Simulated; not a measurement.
**Run report: LiLu4Ni8Si8, single-point calculation (part 1 of 2)**

LiLu4Ni8Si8 (defect cell, 21 atoms in the cell), computed with DFT, PBEsol, plane waves, PAW, Ueff = 4 eV on Lu f, no spin polarisation.

Some settings of this run were made unusual or wrong on purpose.

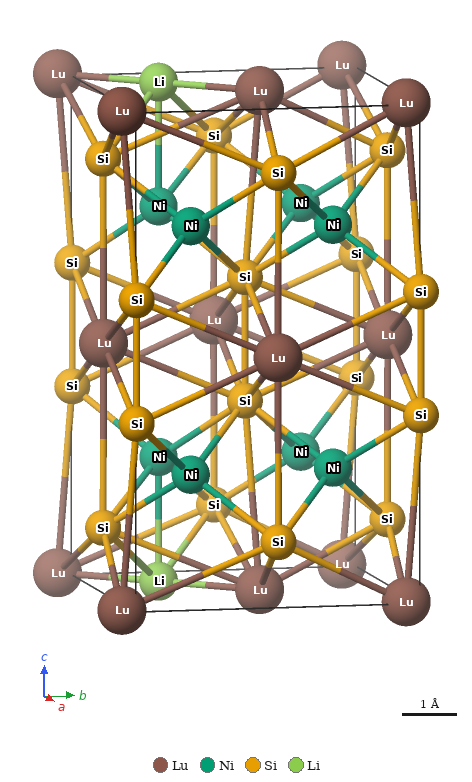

The input geometry (ball-and-stick view of the cell of the calculation, seen slightly off an axis). An atom can appear more than once, as a periodic image.

## Input file
```yaml
crystal:
  lattice:
    - [3.8624503723, -3.8624503723, 0.0]
    - [3.8624503723, 3.8624503723, 0.0]
    - [0.0, 0.0, 9.4342342454]
  atoms:
    - { symbol: Lu, position: [-0.0412883847, -0.0385478892, 0.0010457481] }
    - { symbol: Lu, position: [0.4989027707, 0.0007554551, 0.5010434083] }
    - { symbol: Lu, position: [0.5381797184, 0.5409232308, 0.0010443685] }
    - { symbol: Lu, position: [-0.0020069626, 0.501657956, 0.5010417475] }
    - { symbol: Ni, position: [0.748450341, 0.2511944477, 0.2519895877] }
    - { symbol: Ni, position: [0.2484416427, 0.251210934, 0.7522280984] }
    - { symbol: Ni, position: [0.2484563976, 0.7512019461, 0.2519938429] }
    - { symbol: Ni, position: [0.7484349138, 0.7512158293, 0.7444164633] }
    - { symbol: Ni, position: [0.2484468468, 0.2512146857, 0.2498497505] }
    - { symbol: Ni, position: [0.7484582681, 0.2511985568, 0.7500918542] }
    - { symbol: Ni, position: [0.7484385493, 0.7512165983, 0.2576625619] }
    - { symbol: Ni, position: [0.2484613391, 0.7512076368, 0.7500869849] }
    - { symbol: Si, position: [0.0009121796, 0.0036628148, 0.3772961068] }
    - { symbol: Si, position: [0.5005803313, -0.0009234223, 0.8707972138] }
    - { symbol: Si, position: [0.4959961587, 0.4987428969, 0.3772972704] }
    - { symbol: Si, position: [-0.0036905447, 0.5033582309, 0.8707811453] }
    - { symbol: Si, position: [0.0009098949, 0.0036603366, 0.6247829662] }
    - { symbol: Si, position: [0.5005707636, -0.0009235145, 0.1312816167] }
    - { symbol: Si, position: [0.4959946675, 0.4987406508, 0.6247842238] }
    - { symbol: Si, position: [-0.0036878056, 0.5033447253, 0.1312966651] }
    - { symbol: Li, position: [0.2483909798, 0.2512048708, 0.0010307561] }
basis:
  ecutwfc: 420
  xc_grid: 2
kpoints:
  mp_grid: { grid: [4, 4, 2], shift: [0.5, 0.5, 0.5] }
hamiltonian:
  xc: pbesol
  hubbard: { sites: [{ species: Lu, l: f, u_eff: 4.0 }] }
scf:
  occupations: { method: gaussian, width: 0.05 }
  max_iter: 100
output:
  forces: true
  eigenvalues: true
```

Command:
```bash
dft run input.yaml --threads 8 --pin off --max-ram 14336MiB --backend cpu --events-out ev --progress --plain --runs-dir out
```

## What the program printed
```
Warning: the atoms were moved onto the symmetric positions of the space group found under crystal.symmetry.tolerance 1.0e-5 (fractional; no operation is sought that the atoms, as they stand in a round, miss by more than twice it, and no atom is moved by as much as it), and the run uses the moved positions. Before a round's move an operation carried an atom to 1.77e-4 Å from where it should land, the largest such distance. Atom 20 (counting from 0) moved farthest, by 8.83e-5 Å; the longest move in fractions of the cell, of whichever atom, is 0.93 of the tolerance, in 1 round. To run the atoms as typed, lower crystal.symmetry.tolerance until the operations that they miss are no longer found, or set crystal.symmetry.detect: false (a key that needs symmetry detection or time reversal refuses this as the deck is read). The positions used, in the order of the run's atom list: position: [-0.0412883847, -0.0385478892, 0.0010401133523809394]; position: [0.4989027707, 0.0007554551, 0.501040113352381]; position: [0.5381797184, 0.5409232308, 0.0010401133523809394]; position: [-0.0020069626, 0.501657956, 0.501040113352381]; position: [0.7484543045500001, 0.25119650225, 0.25198898010238097]; position: [0.24844424475, 0.25121280985, 0.7522292873023809]; position: [0.24845886835, 0.75120479145, 0.2519935423523809]; position: [0.74843673155, 0.7512162138, 0.744417064052381]; position: [0.24844424475, 0.25121280985, 0.24985093940238093]; position: [0.7484543045500001, 0.25119650225, 0.7500912466023809]; position: [0.74843673155, 0.7512162138, 0.25766316265238093]; position: [0.24845886835, 0.75120479145, 0.7500866843523809]; position: [0.00091103725, 0.0036615757, 0.37729668365238095]; position: [0.50057554745, -0.0009234683999999841, 0.8707979119023809]; position: [0.4959954131, 0.49874177385, 0.37729663665238095]; position: [-0.0036891751500000365, 0.5033514780999999, 0.8707823534523809]; position: [0.00091103725, 0.0036615757, 0.6247835430523809]; position: [0.50057554745, -0.000923468400000016, 0.13128231480238095]; position: [0.4959954131, 0.49874177385, 0.6247835900523809]; position: [-0.0036891751499999632, 0.5033514780999999, 0.13129787325238096]; position: [0.2483909798, 0.2512048708, 0.0010401133523809394];
Lu: projections on atomic orbitals take those of the free atom [Kr 4d10] 4f14 5s2 5p6 5d1 6s2, of charge +0.00 (hamiltonian.pseudopotentials.projection_atoms); the dataset's partial waves leave at most 5.1e-5 of an orbital's norm unspanned inside its sphere
Ni: projections on atomic orbitals take those of the free atom [Ne] 3s2 3p6 3d8 4s2, of charge +0.00 (hamiltonian.pseudopotentials.projection_atoms); the dataset's partial waves leave at most 1.6e-6 of an orbital's norm unspanned inside its sphere
Si: projections on atomic orbitals take those of the free atom [Ne] 3s2 3p2, of charge +0.00 (hamiltonian.pseudopotentials.projection_atoms); the dataset's partial waves leave at most 6.1e-8 of an orbital's norm unspanned inside its sphere
Li: projections on atomic orbitals take those of the free atom 1s2 2s1, of charge +0.00 (hamiltonian.pseudopotentials.projection_atoms); the dataset's partial waves leave at most 8.9e-11 of an orbital's norm unspanned inside its sphere
Engine: dft, x86_64-unknown-linux-gnu
Pseudopotentials: kind: paw
Pseudopotential: Lu, paw, valence charge 25, recommended cutoff 420 eV (normal), Lu.paw
Pseudopotential: Ni, paw, valence charge 18, recommended cutoff 420 eV (normal), Ni.paw
Pseudopotential: Si, paw, valence charge 4, recommended cutoff 420 eV (normal), Si.paw
Pseudopotential: Li, paw, valence charge 3, recommended cutoff 420 eV (normal), Li.paw
Functional definition: PBEsol
  exchange = pbesol_x
  correlation = pbesol_c
Crystal: 21 atoms, lattice volume = 281.490 Å³
Basis set: ecut = 420 eV, 5483 PW (Γ), exchange–correlation on 80×80×128 points (8 copies of the dense FFT grid, shifted against one another)
Bands: 168, of which v1, the nominal top of the filled ones, is band 140 counted from 1 (139 counted from 0)
Symmetry: 2 space group operations
Space group: Pm (ITA 6), of the structure as read, at distance tolerance 6.6e-5 Å
k-points: 8 of 32 (time reversal used)
Non-local potential: Lu, projectors of the file, l = 0: 3, l = 1: 2, l = 2: 2, l = 3: 3
Non-local potential: Ni, projectors of the file, l = 0: 3, l = 1: 2, l = 2: 3, l = 3: 1
Non-local potential: Si, projectors of the file, l = 0: 2, l = 1: 2, l = 2: 2
Non-local potential: Li, projectors of the file, l = 0: 3, l = 1: 2, l = 2: 1
PAW form: soft (Blöchl's): semilocal exchange-correlation on the pseudo side does not see the compensation charge
PAW frozen core: Lu, regenerated for the run's functional, and the local potential with it (the file was generated under x = pbe(κ = 0.804, μ = 0.2195149727645171), c = pbe(β = 0.06672455060314922))
PAW frozen core: Ni, regenerated for the run's functional, and the local potential with it (the file was generated under x = pbe(κ = 0.804, μ = 0.2195149727645171), c = pbe(β = 0.06672455060314922))
PAW frozen core: Si, regenerated for the run's functional, and the local potential with it (the file was generated under x = pbe(κ = 0.804, μ = 0.2195149727645171), c = pbe(β = 0.06672455060314922))
PAW one-centre angular grid: Lu, 590 points (default); XC on 64 Gauss nodes
PAW one-centre angular grid: Ni, 590 points (default); XC on 64 Gauss nodes
PAW one-centre angular grid: Si, 110 points (default); XC on 64 Gauss nodes
PAW one-centre angular grid: Li, 110 points (default); XC on 64 Gauss nodes
Initial density: superposition of atomic densities (chi_scale 0.1, normalization cell, long waves of neutral atoms under a Hubbard term (reshape's long-wave potential 0.08 eV rms, cloud 3.11 Å wide))
Initial wavefunctions: pseudopotential atomic-orbital guess
Functional: x = pbesol(κ = 0.804, μ = 0.12345679012345678), c = pbesol(β = 0.046)
SCF iter   1: F=—  HF=-110081.831983 eV  |F-HF|=—  |Δ(HF+E_count)|=         —  Δρ=1.54e-1  dr2=7.10e1  ethr=3.10e-3  ⟨swp⟩=6.8  Hψ=6188  notcnv=0  defer=16
preconditioner: auto → Kerker (q_TF=auto, 2.724 Å⁻¹)  [metal: Δε(μ)=0.036 eV  Ē_g=10.883 eV  σ=0.050 eV  W_gap=0.36  n_scr=108 (ndim 8)  ℏωp=31.7 eV  f_vac=0.000  D(μ)=21.91/eV (n_scr^D=270)]
SCF iter   2: F=—  HF=-110088.789469 eV  |F-HF|=—  |Δ(HF+E_count)|=    6.96e0  Δρ=2.29e-1  dr2=9.60e1  ethr=3.10e-3  ⟨swp⟩=5.0  Hψ=4714  notcnv=0  defer=169
SCF iter   3: F=—  HF=-110078.161357 eV  |F-HF|=—  |Δ(HF+E_count)|=    1.06e1  Δρ=1.06e-1  dr2=2.29e1  ethr=3.10e-3  ⟨swp⟩=3.0  Hψ=2734  notcnv=0  defer=179
SCF iter   4: F=—  HF=-110075.993289 eV  |F-HF|=—  |Δ(HF+E_count)|=    2.17e0  Δρ=4.28e-2  dr2=4.75e0  ethr=3.10e-3  ⟨swp⟩=3.4  Hψ=2715  notcnv=0  defer=173
SCF iter   5: F=—  HF=-110076.727865 eV  |F-HF|=—  |Δ(HF+E_count)|=   7.35e-1  Δρ=8.83e-2  dr2=1.66e1  ethr=1.70e-3  ⟨swp⟩=3.6  Hψ=2531  notcnv=0  defer=173  recentre
SCF iter   6: F=—  HF=-110075.738003 eV  |F-HF|=—  |Δ(HF+E_count)|=   9.90e-1  Δρ=2.70e-2  dr2=1.94e0  ethr=1.70e-3  ⟨swp⟩=3.1  Hψ=2571  notcnv=0  defer=173
SCF iter   7: F=—  HF=-110075.654732 eV  |F-HF|=—  |Δ(HF+E_count)|=   8.33e-2  Δρ=2.14e-2  dr2=1.09e0  ethr=6.96e-4  ⟨swp⟩=3.0  Hψ=2510  notcnv=0  defer=173
SCF iter   8: F=—  HF=-110075.587249 eV  |F-HF|=—  |Δ(HF+E_count)|=   6.75e-2  Δρ=7.23e-3  dr2=1.16e-1  ethr=3.90e-4  ⟨swp⟩=3.0  Hψ=2114  notcnv=0  defer=173
SCF iter   9: F=—  HF=-110075.573743 eV  |F-HF|=—  |Δ(HF+E_count)|=   1.35e-2  Δρ=3.20e-3  dr2=2.04e-2  ethr=4.15e-5  ⟨swp⟩=2.5  Hψ=2607  notcnv=0  defer=175
SCF iter  10: F=—  HF=-110075.573560 eV  |F-HF|=—  |Δ(HF+E_count)|=   1.83e-4  Δρ=1.91e-3  dr2=8.20e-3  ethr=7.32e-6  ⟨swp⟩=2.0  Hψ=2313  notcnv=0  defer=175
SCF iter  11: F=—  HF=-110075.573196 eV  |F-HF|=—  |Δ(HF+E_count)|=   3.64e-4  Δρ=2.01e-3  dr2=9.24e-3  ethr=2.94e-6  ⟨swp⟩=2.2  Hψ=2287  notcnv=0  defer=175
SCF iter  12: F=—  HF=-110075.572684 eV  |F-HF|=—  |Δ(HF+E_count)|=   5.12e-4  Δρ=6.02e-4  dr2=9.50e-4  ethr=2.94e-6  ⟨swp⟩=2.0  Hψ=1570  notcnv=0  defer=175
SCF iter  13: F=—  HF=-110075.572560 eV  |F-HF|=—  |Δ(HF+E_count)|=   1.24e-4  Δρ=2.66e-4  dr2=1.85e-4  ethr=3.41e-7  ⟨swp⟩=2.1  Hψ=2205  notcnv=0  defer=175
SCF iter  14: F=—  HF=-110075.572532 eV  |F-HF|=—  |Δ(HF+E_count)|=   2.82e-5  Δρ=9.05e-5  dr2=3.28e-5  ethr=6.65e-8  ⟨swp⟩=2.0  Hψ=2096  notcnv=0  defer=175
SCF iter  15: F=—  HF=-110075.572484 eV  |F-HF|=—  |Δ(HF+E_count)|=   4.75e-5  Δρ=2.01e-4  dr2=8.20e-5  ethr=1.18e-8  ⟨swp⟩=3.0  Hψ=2768  notcnv=0  defer=175  recentre
SCF iter  16: F=—  HF=-110075.572471 eV  |F-HF|=—  |Δ(HF+E_count)|=   1.37e-5  Δρ=3.17e-5  dr2=4.76e-6  ethr=1.18e-8  ⟨swp⟩=3.0  Hψ=2169  notcnv=0  defer=175
SCF iter  17: F=—  HF=-110075.572471 eV  |F-HF|=—  |Δ(HF+E_count)|=   1.97e-7  Δρ=7.75e-5  dr2=1.32e-5  ethr=1.71e-9  ⟨swp⟩=3.0  Hψ=2621  notcnv=0  defer=175  recentre
SCF iter  18: F=—  HF=-110075.572470 eV  |F-HF|=—  |Δ(HF+E_count)|=   8.73e-7  Δρ=2.65e-5  dr2=1.80e-6  ethr=1.71e-9  ⟨swp⟩=2.0  Hψ=2240  notcnv=0  defer=175
SCF iter  19: F=—  HF=-110075.572470 eV  |F-HF|=—  |Δ(HF+E_count)|=   2.03e-7  Δρ=3.01e-5  dr2=1.90e-6  ethr=6.46e-10  ⟨swp⟩=2.1  Hψ=2280  notcnv=0  defer=175
SCF iter  20: F=—  HF=-110075.572470 eV  |F-HF|=—  |Δ(HF+E_count)|=   9.64e-8  Δρ=6.92e-6  dr2=1.13e-7  ethr=6.46e-10  ⟨swp⟩=2.0  Hψ=1798  notcnv=0  defer=175
SCF iter  21: F=-110075.572470 eV  HF=-110075.572470 eV  |F-HF|=2.88e-8  |Δ(HF+E_count)|=   6.46e-9  Δρ=3.60e-6  dr2=3.28e-8  ethr=3.58e-11  ⟨swp⟩=15.6  Hψ=9797  notcnv=0
SCF 1 converged in 21 iterations: F = -110075.572470 eV  dr2 = 3.28e-8
  greatest PAW one-centre occupation: 1.001 electrons in one spin orbital (limit 2), on the Ni atom at site 11 (counted from 0), in its partial waves of l = 1
```

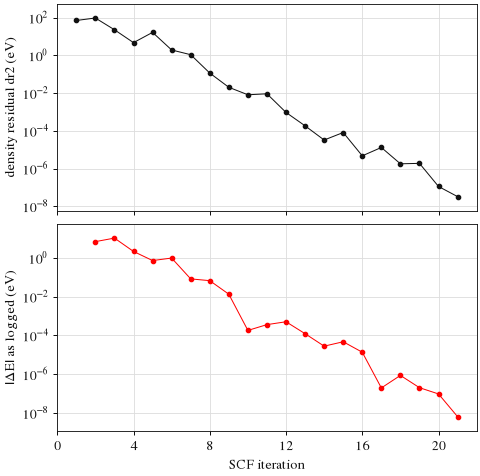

Convergence of the self-consistent field: density residual dr2 and size of the energy change against the SCF iteration. The residual falls unevenly and jumps up by a factor of two or more 3 times on the way down.

```
SCF converged after 21 iterations
Free energy (F): -110075.572470 eV
Harris-Foulkes:  -110075.572470 eV  (|F-HF|=2.88e-8)
Internal energy: -110075.547337 eV  (E = F + TS)
E sigma→0 (E₀):  -110075.559903 eV
Entropy (-TS):   -0.025133 eV (-1.197 meV/atom)
Fermi energy:    15.672924 eV
--- Per-component energies (eV) ---
  E_band       = -2282.719398
  E_kinetic    = 4358.894935
  E_local      = -60716.283205  (includes V_loc(G=0)·N_el)
  E_nonlocal   = 7588.295840
  E_hartree    = 25884.634366
  E_xc         = -2024.781150
  E_vxc        = -2339.095166  (∫ρ·V_xc dr)
  E_hubbard    = 0.090195  (on-site DFT+U / exact-exchange correction)
  E_vhub       = -111.729328  (the Hubbard potential's part of the band-sum identity)
  E_paw        = -45796.935439  (= ΣΔE_a)
  E_vpaw       = -2832.088711  (= ΣTr[D̂ρ^β])
  E_aug_tail   = 0.004364  (compensation charges beyond the density's cutoff)
  E_ewald      = -39376.066709
  E_core_change = 6.599467  (= ΣΔE_core)
  E_smearing   = -0.025133  (= −TS)
  E_closure    = -0.000000  (closes the sum)
  Σ components = -110075.572470   (vs F -110075.572470, Δ=0.00e0)
```

Timing: the run behind this (21 atoms in its input) needed 9 s on 8 threads of Intel Xeon 6975P-C (Granite Rapids), with a peak memory of 2.1 GiB. The host was shared with other jobs. The program was a development build.
